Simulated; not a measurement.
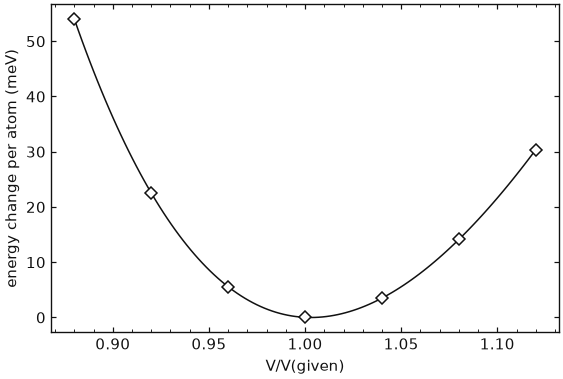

The figure shows the energy change per atom against V/V(given).

Calculation: plane-wave DFT, scalar-relativistic PAW made under PBE with cores redone for the functional, no dispersion; the given relaxed cell is scaled uniformly, energy at zero smearing counts from the unscaled cell, pressure at the given Fermi-Dirac smearing is positive in compression. Level: PBE, no spin polarisation.

For which of these solids was it computed?
A. Hf, Im-3m (No. 229), 22.3 Å³/atom
B. K, Fm-3m (No. 225), 74.1 Å³/atom
C. Ga, P6/mmm (No. 191), 19.3 Å³/atom

C, Ga: energy change per atom from 0.00 meV to 53.98 meV, V0 19.36 Å³/atom, B0 45.9 GPa. The others give: K, energy change per atom from 0.00 meV to 13.64 meV, V0 73.87 Å³/atom, B0 3.56 GPa; Hf, energy change per atom from 0 meV to 115 meV, V0 22.27 Å³/atom, B0 99.9 GPa.

Timing: 21 timed runs behind this (PBE equation of state) needed 2.3 to 11 s of wall time each (median 3.6 s), on one thread of Intel Xeon Platinum 8259CL (Skylake/Cascade Lake). The hosts were shared, so the times are rough. The program was a development build.
